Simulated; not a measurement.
Density-of-states calculation, with input and output: LaTl3 (part 1 of 2)

System: LaTl3 (Pm-3m, 4 atoms in the cell).
Method: DFT PBE+U by linear response, scalar-relativistic, plane waves, PAW, no spin polarisation.

It belongs to a series of runs on one base structure; here: U by self-consistent. Figures and captions count atoms from 1; the log counts them from 0 in places.

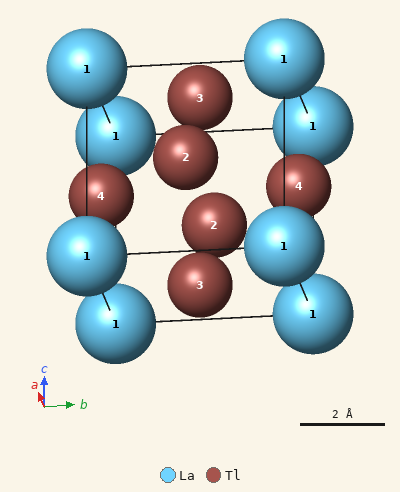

The input geometry (spheres-only view of the cell of the calculation, seen at an oblique angle; atoms are numbered from 1 in the order of the input).

## The input
```yaml
crystal:
  lattice:
    - [4.7989986337, 0.0, 0.0]
    - [0.0, 4.7989986337, 0.0]
    - [0.0, 0.0, 4.7989986337]
  atoms:
    - { symbol: La, position: [0.0, 0.0, 0.0] }
    - { symbol: Tl, position: [0.0, 0.5, 0.5] }
    - { symbol: Tl, position: [0.5, 0.5, 0.0] }
    - { symbol: Tl, position: [0.5, 0.0, 0.5] }
basis:
  ecutwfc: 420
  ecutrho_ratio: 4
kpoints:
  mp_grid: { grid: [6, 6, 6] }
hamiltonian:
  xc: pbe
  hubbard:
    sites: [{ species: La, l: f, u_eff: self-consistent }]
    lr: { qmesh: [2, 2, 2], max_cycles: 8 }
scf:
  occupations: { method: gaussian, width: 0.05 }
output:
  forces: true
  stress: true
  eigenvalues: true
  populations: true
  hubbard: { sites: [{ species: La, l: f }] }
  dos: { projected: true, de: 0.02 }
  write_density: true
  write_potential: true
  elf: true
  volumetric_format: npy
```

Hardware: 4 threads of Arm Neoverse V1, 24 GiB of memory available, shared host.

Launched with:
```bash
dft run input.yaml --threads 4 --pin off --max-ram 6144MiB --backend cpu --events-out ev --progress --plain --runs-dir out
```

## Log
```
Warning: output.stress: scf.convergence.dr2_threshold = 1e-7 eV (the SCF's general default) is looser than the 4e-10 eV advised for a printed stress (1e-10 eV for each atom of the cell: 4). What an SCF threshold leaves in a stress goes as its square root, and in the free energy as the threshold itself, and one threshold admits the most on a small cell: of the crystals measured, under no hybrid functional and no lock of the moments, on runs that ended without the residual-converged pass, on stresses that held no estimate of that error, the worst erred by over 100 MPa in a component at 1e-7 eV an atom and by under 5 at 1e-10. Set scf.convergence.dr2_threshold to 4e-10 eV or tighter. The threshold is an SCF's pass mark: one that does not reach it within its budget of iterations ends unconverged, or closes short of it on a stop that the run arms, and scf.convergence.dr2_threshold's page says what that costs each kind of run
La: projections on atomic orbitals take those of the free atom [Kr 4d10] 4f0 5s2 5p6 5d1 6s2, of charge +0.00 (hamiltonian.pseudopotentials.projection_atoms); the dataset's partial waves leave at most 1.9e-5 of an orbital's norm unspanned inside its sphere
Tl: projections on atomic orbitals take those of the free atom [Xe 4f14] 5d10 6s2 6p1, of charge +0.00 (hamiltonian.pseudopotentials.projection_atoms); the dataset's partial waves leave at most 3.0e-5 of an orbital's norm unspanned inside its sphere
Engine: dft, aarch64-unknown-linux-gnu
Pseudopotentials: kind: paw
Pseudopotential: La, paw, valence charge 11, recommended cutoff 420 eV (normal), La.paw
Pseudopotential: Tl, paw, valence charge 13, recommended cutoff 420 eV (normal), Tl.paw
Functional definition: PBE
  parameter kappa = 0.804
  parameter beta = 0.06672455060314922
  exchange = pbe_x(kappa = kappa, mu = beta*pi^2/3)
  correlation = pbe_c(beta = beta)
davidson cushion auto → on  (block headroom 5 < Hubbard manifold empty extent 7; pin scf.eigensolver.cushion to override)
LR-U cycle 1: input U_eff = [0.000] eV
Crystal: 4 atoms, lattice volume = 110.523 Å³
Basis set: ecut = 420 eV, 2109 PW (Γ), exchange–correlation on 72×72×72 points (8 copies of the dense FFT grid, shifted against one another)
Bands: 30, of which v1, the nominal top of the filled ones, is band 25 counted from 1 (24 counted from 0)
Symmetry: 48 space group operations
Space group: Pm-3m (ITA 221), of the structure as read, at distance tolerance 4.8e-5 Å
k-points: 20 of 216
Non-local potential: La, projectors of the file, l = 0: 3, l = 1: 2, l = 2: 2, l = 3: 3
Non-local potential: Tl, projectors of the file, l = 0: 2, l = 1: 2, l = 2: 2, l = 3: 1
PAW form: soft (Blöchl's): semilocal exchange-correlation on the pseudo side does not see the compensation charge
PAW one-centre angular grid: La, 590 points (default); XC on 64 Gauss nodes
PAW one-centre angular grid: Tl, 590 points (default); XC on 64 Gauss nodes
Initial density: superposition of atomic densities (chi_scale 0.1, normalization cell, long waves kept (reshape's long-wave potential 0.00 eV rms))
Initial wavefunctions: pseudopotential atomic-orbital guess
Functional: x = pbe(κ = 0.804, μ = 0.2195149727645171), c = pbe(β = 0.06672455060314922)
iter 1 solved again at ethr=9.95e-3 eV; its pass at ethr=1.00e-1 eV (dr2=4.98e0 eV) is discarded
SCF iter   1: F=—  HF=-40585.244599 eV  |F-HF|=—  |Δ(HF+E_count)|=         —  Δρ=3.71e-2  dr2=5.07e0  ethr=9.95e-3  ⟨swp⟩=2.7  Hψ=3060  notcnv=0
preconditioner: auto → Kerker (q_TF=auto, 2.390 Å⁻¹)  [metal: Δε(μ)=0.049 eV  Ē_g=9.856 eV  σ=0.050 eV  W_gap=0.49  n_scr=26 (ndim 8)  ℏωp=24.5 eV  f_vac=0.000  D(μ)=3.06/eV (n_scr^D=18)]
SCF iter   2: F=—  HF=-40584.216208 eV  |F-HF|=—  |Δ(HF+E_count)|=    1.03e0  Δρ=2.04e-2  dr2=1.45e0  ethr=9.95e-3  ⟨swp⟩=4.0  Hψ=1405  notcnv=0
preconditioner: auto → Resta (q_TF=auto, 2.390 Å⁻¹)  ε∞=6.0  [insulator: Δε(μ)=0.073 eV  Ē_g=10.933 eV  σ=0.050 eV  W_gap=0.68  n_scr=26 (ndim 8)  ℏωp=24.5 eV  f_vac=0.000  D(μ)=2.33/eV (n_scr^D=18)  ε∞_Penn≈6.0]
iter 3 solved again at ethr=7.11e-5 eV; its pass at ethr=2.89e-3 eV (dr2=3.56e-2 eV) is discarded
SCF iter   3: F=—  HF=-40583.931663 eV  |F-HF|=—  |Δ(HF+E_count)|=   2.85e-1  Δρ=5.37e-3  dr2=3.96e-2  ethr=7.11e-5  ⟨swp⟩=4.5  Hψ=3557  notcnv=0  defer=3
SCF iter   4: F=—  HF=-40583.918570 eV  |F-HF|=—  |Δ(HF+E_count)|=   1.31e-2  Δρ=1.37e-3  dr2=4.94e-3  ethr=7.11e-5  ⟨swp⟩=3.7  Hψ=1583  notcnv=0  defer=1
SCF iter   5: F=—  HF=-40583.917797 eV  |F-HF|=—  |Δ(HF+E_count)|=   7.74e-4  Δρ=4.92e-4  dr2=4.41e-4  ethr=9.88e-6  ⟨swp⟩=4.2  Hψ=1499  notcnv=0
SCF iter   6: F=—  HF=-40583.917861 eV  |F-HF|=—  |Δ(HF+E_count)|=   6.44e-5  Δρ=1.53e-4  dr2=3.89e-5  ethr=8.82e-7  ⟨swp⟩=4.4  Hψ=1728  notcnv=0
SCF iter   7: F=—  HF=-40583.917854 eV  |F-HF|=—  |Δ(HF+E_count)|=   6.74e-6  Δρ=4.19e-5  dr2=2.33e-6  ethr=7.79e-8  ⟨swp⟩=3.9  Hψ=1679  notcnv=0
SCF iter   8: F=—  HF=-40583.917854 eV  |F-HF|=—  |Δ(HF+E_count)|=   2.00e-7  Δρ=1.31e-5  dr2=1.30e-7  ethr=4.66e-9  ⟨swp⟩=4.5  Hψ=1483  notcnv=0
SCF iter   9: F=—  HF=-40583.917854 eV  |F-HF|=—  |Δ(HF+E_count)|=   1.34e-8  Δρ=2.08e-6  dr2=1.11e-8  ethr=2.59e-10  ⟨swp⟩=4.5  Hψ=1873  notcnv=0
SCF iter  10: F=—  HF=-40583.917854 eV  |F-HF|=—  |Δ(HF+E_count)|=   2.60e-9  Δρ=5.97e-7  dr2=3.32e-10  ethr=2.22e-11  ⟨swp⟩=4.2  Hψ=1442  notcnv=0
SCF iter  11: F=—  HF=-40583.917854 eV  |F-HF|=—  |Δ(HF+E_count)|=  9.46e-11  Δρ=1.12e-7  dr2=3.00e-11  ethr=1.00e-12  ⟨swp⟩=5.0  Hψ=1726  notcnv=0
SCF iter  12: F=-40583.917854 eV  HF=-40583.917854 eV  |F-HF|=0.00e0  |Δ(HF+E_count)|=  1.46e-11  Δρ=2.97e-8  dr2=7.99e-13  ethr=1.00e-12  ⟨swp⟩=2.0  Hψ=1224  notcnv=0
SCF 1 converged in 12 iterations: F = -40583.917854 eV  dr2 = 7.99e-13
  greatest PAW one-centre occupation: 0.971 electrons in one spin orbital (limit 2), on the La atom at site 0 (counted from 0), in its partial waves of l = 0
NSCF: frozen V_eff on 20 k-points
NSCF: frozen V_eff on 80 k-points
DFPT response loops at q = (0, 0, -0.5) (fractional): preconditioner auto → Kerker (q_TF=auto, 2.390 Å⁻¹) (partly filled bands, converged f_vac=0.000); β = 1.00, the filter's whole step (`scf.mixing.beta` (0.50) is not read by the response loops under this deck's `scf.mixing.preconditioner`; to damp them name `kerker` or `kerker_dos`, under which they read `scf.mixing.beta`, and type it under 1.00, their step now; both keys bind the ground state too); Broyden in place of MSR1
NSCF: frozen V_eff on 80 k-points
DFPT response loops at q = (0, -0.5, -0.5) (fractional): mixed as the last ones told, above
NSCF: frozen V_eff on 20 k-points
DFPT response loops at q = (0, 0, 0) (fractional): mixed as the last ones told, above
NSCF: frozen V_eff on 40 k-points
DFPT response loops at q = (-0.5, -0.5, -0.5) (fractional): mixed as the last ones told, above
LR-U cycle 1: largest |computed − input| of the U and V asked for = 3.6498 eV
LR-U cycle 2: input U_eff = [3.650] eV
Initial density: handed on by an earlier stage of this run
Initial wavefunctions: pseudopotential atomic-orbital guess (no wavefunctions were taken with the density)
iter 1 solved again at ethr=4.06e-5 eV; its pass at ethr=1.00e-1 eV (dr2=2.03e-2 eV) is discarded
SCF iter   1: F=—  HF=-40583.730493 eV  |F-HF|=—  |Δ(HF+E_count)|=         —  Δρ=3.67e-3  dr2=2.28e-2  ethr=4.06e-5  ⟨swp⟩=9.5  Hψ=4854  notcnv=0
preconditioner: auto → Resta (q_TF=auto, 2.390 Å⁻¹)  ε∞=5.0  [insulator: Δε(μ)=0.104 eV  Ē_g=12.223 eV  σ=0.050 eV  W_gap=0.65  n_scr=26 (ndim 8)  ℏωp=24.5 eV  f_vac=0.000  D(μ)=2.27/eV (n_scr^D=18)  ε∞_Penn≈5.0]
SCF iter   2: F=—  HF=-40583.723114 eV  |F-HF|=—  |Δ(HF+E_count)|=   7.38e-3  Δρ=1.74e-3  dr2=3.97e-3  ethr=4.06e-5  ⟨swp⟩=5.8  Hψ=1661  notcnv=0  defer=16
iter 3 solved again at ethr=1.09e-7 eV; its pass at ethr=7.94e-6 eV (dr2=5.46e-5 eV) is discarded
SCF iter   3: F=—  HF=-40583.721524 eV  |F-HF|=—  |Δ(HF+E_count)|=   1.59e-3  Δρ=2.64e-4  dr2=5.60e-5  ethr=1.09e-7  ⟨swp⟩=4.2  Hψ=3195  notcnv=0
SCF iter   4: F=—  HF=-40583.721517 eV  |F-HF|=—  |Δ(HF+E_count)|=   7.40e-6  Δρ=3.59e-5  dr2=2.96e-6  ethr=1.09e-7  ⟨swp⟩=4.8  Hψ=1413  notcnv=0
SCF iter   5: F=—  HF=-40583.721517 eV  |F-HF|=—  |Δ(HF+E_count)|=   1.17e-7  Δρ=1.23e-5  dr2=1.34e-7  ethr=5.92e-9  ⟨swp⟩=4.6  Hψ=1556  notcnv=0
SCF iter   6: F=—  HF=-40583.721517 eV  |F-HF|=—  |Δ(HF+E_count)|=   5.94e-8  Δρ=1.95e-6  dr2=4.71e-9  ethr=2.68e-10  ⟨swp⟩=4.6  Hψ=1718  notcnv=0
SCF iter   7: F=—  HF=-40583.721517 eV  |F-HF|=—  |Δ(HF+E_count)|=   1.61e-9  Δρ=5.41e-7  dr2=3.53e-10  ethr=9.42e-12  ⟨swp⟩=4.0  Hψ=1723  notcnv=0
SCF iter   8: F=—  HF=-40583.721517 eV  |F-HF|=—  |Δ(HF+E_count)|=  2.91e-11  Δρ=1.73e-7  dr2=8.58e-11  ethr=1.00e-12  ⟨swp⟩=3.4  Hψ=1626  notcnv=0
SCF iter   9: F=-40583.721517 eV  HF=-40583.721517 eV  |F-HF|=2.91e-11  |Δ(HF+E_count)|=  5.82e-11  Δρ=2.98e-8  dr2=1.11e-12  ethr=1.00e-12  ⟨swp⟩=2.5  Hψ=1237  notcnv=0
SCF 2 converged in 9 iterations: F = -40583.721517 eV  dr2 = 1.11e-12
  greatest PAW one-centre occupation: 0.972 electrons in one spin orbital (limit 2), on the La atom at site 0 (counted from 0), in its partial waves of l = 0
NSCF: frozen V_eff on 20 k-points
NSCF: frozen V_eff on 80 k-points
DFPT response loops at q = (0, 0, -0.5) (fractional): mixed as the last ones told, above
NSCF: frozen V_eff on 80 k-points
DFPT response loops at q = (0, -0.5, -0.5) (fractional): mixed as the last ones told, above
NSCF: frozen V_eff on 20 k-points
DFPT response loops at q = (0, 0, 0) (fractional): mixed as the last ones told, above
NSCF: frozen V_eff on 40 k-points
DFPT response loops at q = (-0.5, -0.5, -0.5) (fractional): mixed as the last ones told, above
LR-U cycle 2: largest |computed − input| of the U and V asked for = 1.2511 eV
LR-U cycle 3: input U_eff = [2.399] eV
iter 1 solved again at ethr=3.94e-6 eV; its pass at ethr=1.00e-1 eV (dr2=1.97e-3 eV) is discarded
SCF iter   1: F=—  HF=-40583.773280 eV  |F-HF|=—  |Δ(HF+E_count)|=         —  Δρ=8.30e-4  dr2=1.19e-3  ethr=3.94e-6  ⟨swp⟩=12.8  Hψ=5614  notcnv=1
preconditioner: auto → Resta (q_TF=auto, 2.390 Å⁻¹)  ε∞=5.2  [insulator: Δε(μ)=0.087 eV  Ē_g=11.959 eV  σ=0.050 eV  W_gap=0.61  n_scr=26 (ndim 8)  ℏωp=24.5 eV  f_vac=0.000  D(μ)=2.29/eV (n_scr^D=18)  ε∞_Penn≈5.2]
SCF iter   2: F=—  HF=-40583.772910 eV  |F-HF|=—  |Δ(HF+E_count)|=   3.70e-4  Δρ=3.68e-4  dr2=1.75e-4  ethr=2.38e-6  ⟨swp⟩=4.5  Hψ=1498  notcnv=0  defer=1
iter 3 solved again at ethr=4.72e-9 eV; its pass at ethr=3.50e-7 eV (dr2=2.36e-6 eV) is discarded
SCF iter   3: F=—  HF=-40583.772846 eV  |F-HF|=—  |Δ(HF+E_count)|=   6.38e-5  Δρ=6.13e-5  dr2=2.61e-6  ethr=4.72e-9  ⟨swp⟩=4.7  Hψ=3102  notcnv=0
SCF iter   4: F=—  HF=-40583.772846 eV  |F-HF|=—  |Δ(HF+E_count)|=   5.28e-7  Δρ=6.99e-6  dr2=7.43e-8  ethr=4.72e-9  ⟨swp⟩=4.7  Hψ=1447  notcnv=0
SCF iter   5: F=—  HF=-40583.772846 eV  |F-HF|=—  |Δ(HF+E_count)|=   2.38e-8  Δρ=2.53e-6  dr2=7.40e-9  ethr=1.49e-10  ⟨swp⟩=4.7  Hψ=1644  notcnv=0
SCF iter   6: F=—  HF=-40583.772846 eV  |F-HF|=—  |Δ(HF+E_count)|=   1.94e-9  Δρ=4.54e-7  dr2=3.92e-10  ethr=1.48e-11  ⟨swp⟩=4.4  Hψ=1449  notcnv=0
SCF iter   7: F=—  HF=-40583.772846 eV  |F-HF|=—  |Δ(HF+E_count)|=  2.91e-11  Δρ=1.54e-7  dr2=2.94e-11  ethr=1.00e-12  ⟨swp⟩=4.3  Hψ=1773  notcnv=0
SCF iter   8: F=-40583.772846 eV  HF=-40583.772846 eV  |F-HF|=7.28e-12  |Δ(HF+E_count)|=  2.18e-11  Δρ=2.43e-8  dr2=6.43e-13  ethr=1.00e-12  ⟨swp⟩=2.0  Hψ=1225  notcnv=0
SCF 3 converged in 8 iterations: F = -40583.772846 eV  dr2 = 6.43e-13
NSCF: frozen V_eff on 20 k-points
NSCF: frozen V_eff on 80 k-points
DFPT response loops at q = (0, 0, -0.5) (fractional): mixed as the last ones told, above
NSCF: frozen V_eff on 80 k-points
DFPT response loops at q = (0, -0.5, -0.5) (fractional): mixed as the last ones told, above
NSCF: frozen V_eff on 20 k-points
DFPT response loops at q = (0, 0, 0) (fractional): mixed as the last ones told, above
NSCF: frozen V_eff on 40 k-points
DFPT response loops at q = (-0.5, -0.5, -0.5) (fractional): mixed as the last ones told, above
LR-U cycle 3: largest |computed − input| of the U and V asked for = 0.4184 eV
LR-U cycle 4: input U_eff = [2.817] eV
iter 1 solved again at ethr=9.72e-7 eV; its pass at ethr=1.00e-1 eV (dr2=4.86e-4 eV) is discarded
SCF iter   1: F=—  HF=-40583.754330 eV  |F-HF|=—  |Δ(HF+E_count)|=         —  Δρ=3.13e-4  dr2=1.67e-4  ethr=9.72e-7  ⟨swp⟩=12.8  Hψ=6229  notcnv=0
preconditioner: auto → Resta (q_TF=auto, 2.390 Å⁻¹)  ε∞=5.1  [insulator: Δε(μ)=0.090 eV  Ē_g=12.063 eV  σ=0.050 eV  W_gap=0.63  n_scr=26 (ndim 8)  ℏωp=24.5 eV  f_vac=0.000  D(μ)=2.31/eV (n_scr^D=18)  ε∞_Penn≈5.1]
SCF iter   2: F=—  HF=-40583.754278 eV  |F-HF|=—  |Δ(HF+E_count)|=   5.21e-5  Δρ=1.44e-4  dr2=2.81e-5  ethr=3.35e-7  ⟨swp⟩=3.7  Hψ=1378  notcnv=0
iter 3 solved again at ethr=1.18e-9 eV; its pass at ethr=5.61e-8 eV (dr2=5.91e-7 eV) is discarded
SCF iter   3: F=—  HF=-40583.754269 eV  |F-HF|=—  |Δ(HF+E_count)|=   9.48e-6  Δρ=2.32e-5  dr2=6.14e-7  ethr=1.18e-9  ⟨swp⟩=4.2  Hψ=3086  notcnv=0
SCF iter   4: F=—  HF=-40583.754269 eV  |F-HF|=—  |Δ(HF+E_count)|=   1.22e-7  Δρ=4.59e-6  dr2=6.92e-8  ethr=1.18e-9  ⟨swp⟩=4.9  Hψ=1424  notcnv=0
SCF iter   5: F=—  HF=-40583.754269 eV  |F-HF|=—  |Δ(HF+E_count)|=   1.50e-8  Δρ=1.61e-6  dr2=7.64e-9  ethr=1.38e-10  ⟨swp⟩=4.0  Hψ=1443  notcnv=0
SCF iter   6: F=—  HF=-40583.754269 eV  |F-HF|=—  |Δ(HF+E_count)|=  5.82e-10  Δρ=2.64e-7  dr2=1.07e-10  ethr=1.53e-11  ⟨swp⟩=5.0  Hψ=1515  notcnv=0
SCF iter   7: F=-40583.754269 eV  HF=-40583.754269 eV  |F-HF|=7.28e-12  |Δ(HF+E_count)|=  7.28e-11  Δρ=7.86e-8  dr2=6.92e-12  ethr=1.00e-12  ⟨swp⟩=3.6  Hψ=1495  notcnv=0
SCF 4 converged in 7 iterations: F = -40583.754269 eV  dr2 = 6.92e-12
NSCF: frozen V_eff on 20 k-points
NSCF: frozen V_eff on 80 k-points
DFPT response loops at q = (0, 0, -0.5) (fractional): mixed as the last ones told, above
NSCF: frozen V_eff on 80 k-points
DFPT response loops at q = (0, -0.5, -0.5) (fractional): mixed as the last ones told, above
NSCF: frozen V_eff on 20 k-points
DFPT response loops at q = (0, 0, 0) (fractional): mixed as the last ones told, above
NSCF: frozen V_eff on 40 k-points
DFPT response loops at q = (-0.5, -0.5, -0.5) (fractional): mixed as the last ones told, above
LR-U cycle 4: largest |computed − input| of the U and V asked for = 0.1438 eV
LR-U cycle 5: input U_eff = [2.673] eV
iter 1 solved again at ethr=1.05e-6 eV; its pass at ethr=1.00e-1 eV (dr2=5.26e-4 eV) is discarded
```

The run behind this (4 atoms in its input) took 2.9 min (wall time) on 4 threads of Arm Neoverse V1. The machine was shared with other jobs. The program was a development build.
